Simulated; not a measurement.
Structure data:

```
CELL_PARAMETERS angstrom
4.10083 0.00000 0.00000
-2.05041 3.55142 0.00000
0.00000 0.00000 3.96006
ATOMIC_POSITIONS crystal
Y 0.00000 0.00000 0.00000
Si 0.33333 0.66667 0.50000
Si 0.66667 0.33333 0.50000
```

**Summarise the structure in words.**

Its composition is YSi₂. Space group: P6/mmm (No. 191). Lattice: primitive hexagonal. The structure type is AlB₂ type. Counting shared atoms by their share gives 1 Y, 2 Si, or 3 atoms. Y is coordinated by twelve Si at 3.09 Å. Si is linked to six Y and three Si (3.09 Å to Y, 2.37 Å to Si). The bonds build a three-dimensional framework.

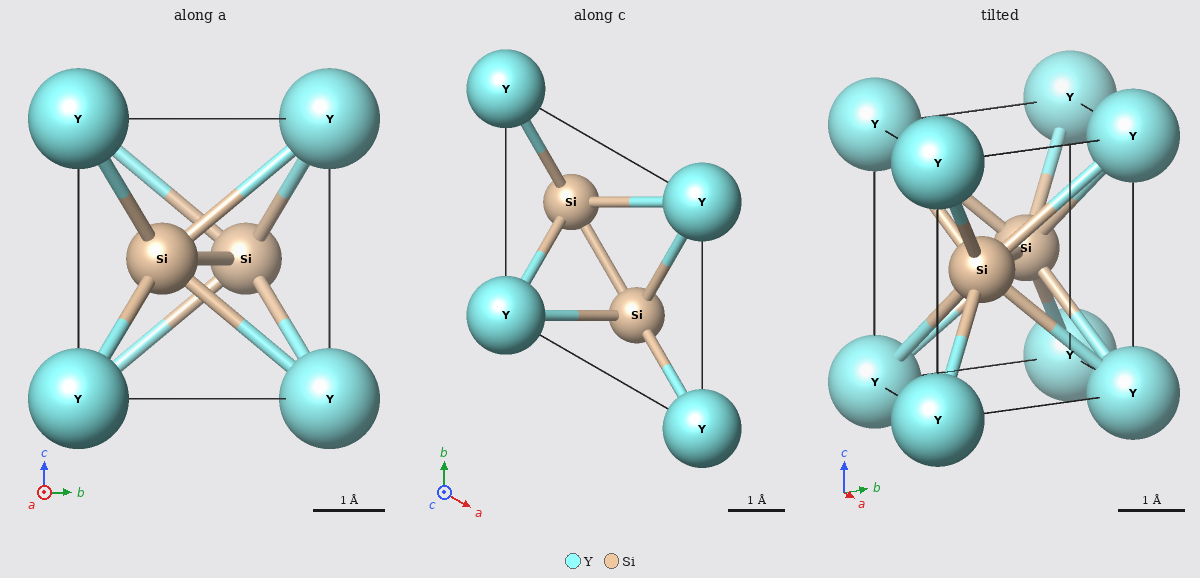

A ball-and-stick rendering, viewed along the a axis, along the c axis and slightly off an axis. The edges of the conventional unit cell are marked. Colours: yttrium teal, silicon light orange.

Source of the structure: a structure based on an entry of the Crystallography Open Database. The structure drawn was relaxed with DFT PBE, scalar-relativistic, plane waves, PAW.

Cost: the PBE cell relaxation behind this (3 atoms in its input) needed 45 s of wall time on one thread of Arm Neoverse N1, with a peak memory of 0.4 GiB. The host was shared with other jobs. The program was a development build.
